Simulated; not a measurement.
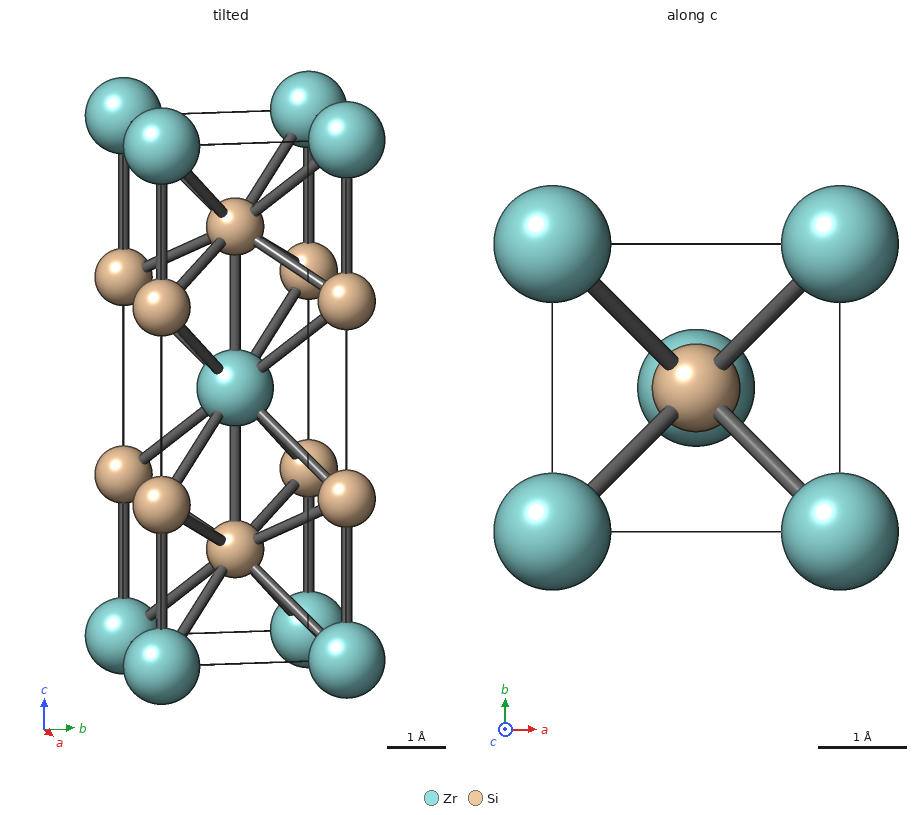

Ball-and-stick representation of a periodic structure, projected slightly off an axis and along the c axis. One conventional unit cell is outlined, and atoms on its boundary appear in each equivalent place.

ZrSi2, space group I4/mmm (No. 139), a = 3.288 Å, b = 3.288 Å, c = 9.170 Å, α = 90.00°, β = 90.00°, γ = 90.00°. The structure was taken from a structure type filled with these elements by a generator (whether the compound takes this form wasn't checked). Earlier steps of the study, as a rule a relaxation of our own, may have changed the cell and positions, so they can lie some per cent off the listed ones. It was run through an electronic-structure code as a DFT input.

This one geometry was computed with an electronic-structure code (DFT, plane waves, PAW) at four levels of theory: LDA, PBE with spin-orbit coupling, r2SCAN and PBEsol.

**Which level gives the highest pressure at this volume, and what does that say about its equilibrium volume?**

Highest: PBE with spin-orbit coupling (0.0 GPa), which points to the largest equilibrium volume. Lowest, with the smallest volume: LDA (-5.9 GPa). Levels within 0.5 GPa of each other can't be told apart.

**How does the band gap change with the level of theory?**

All levels give a metal.

**Collect the results in a table.**

| level | cutoff (eV) | k-mesh of the run's cell | gap (eV) | pressure (GPa) |
| --- | --- | --- | --- | --- |
| LDA | 420 | 14×14×14 | metal | -5.9 |
| PBE with spin-orbit coupling | 420 | 14×14×14 | metal | 0.0 |
| r2SCAN | 500 | 14×14×14 | metal | -1.0 |
| PBEsol | 420 | 14×14×14 | metal | -3.6 |

Gaps are taken on the k-mesh, the band path or extra points of each run.

Wall times with 3 atoms in the input: LDA single point, 5.9 s; PBEsol single point, 6 s; r2SCAN single point, 21 s; PBE single point with spin-orbit coupling, 51 s. They ran on 2 threads of Arm Neoverse V1. Launch command: `dft run input.yaml --threads 2 --pin off --max-ram 2662MiB --backend cpu --events-out ev --progress --plain --runs-dir out`. The times give a sense of scale, and aren't a controlled comparison. The hosts were shared with other jobs. The program was a development build.
